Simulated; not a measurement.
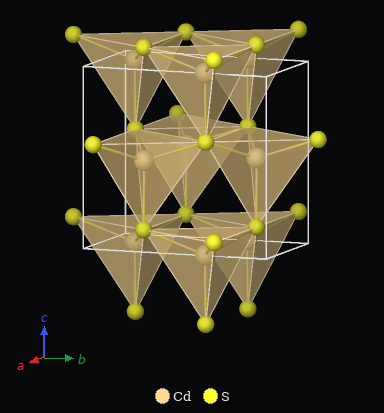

View slightly off an axis, drawn as a polyhedral model. Atoms at the boundary of the conventional unit cell (the box) are drawn once for each face, edge or corner they touch. Some atoms of the next cells are drawn as well.

CdS, space group Cmc2_1 (No. 36), a = 4.242 Å, b = 7.213 Å, c = 6.766 Å, α = 90.00°, β = 90.00°, γ = 90.00°. It goes back to a structure type filled with these elements by a generator (whether the compound takes this form wasn't checked). The cell was then strained or its atoms displaced on purpose. It was run through an electronic-structure code as a DFT input.

This one geometry was computed with an electronic-structure code (DFT, plane waves, PAW) at three levels of theory: r2SCAN, PBE and HSE06. It was relaxed with r2SCAN and then strained.

How does the band gap change with the level of theory?

PBE: a gap of 1.11 eV, direct; r2SCAN: a gap of 1.57 eV, direct; HSE06: a gap of 2.13 eV, direct.

Collect the results in a table.

| level | cutoff (eV) | k-mesh of the run's cell | gap (eV) | pressure (GPa) |
| --- | --- | --- | --- | --- |
| r2SCAN | 500 | 12×12×4 | 1.57 | -1.1 |
| PBE | 420 | 12×12×4 | 1.11 | 0.3 |
| HSE06 | 420 | 6×6×4 | 2.13 | -0.9 |

Gaps are taken on the k-mesh, the band path or extra points of each run.

Wall-clock times with 4 atoms in the input: PBE single point, 8.1 s; r2SCAN single point, 21 s; HSE06 single point, 92 s. They ran on 4 threads (processor not recorded). The times give a sense of scale, and aren't a controlled comparison. The program was a development build.
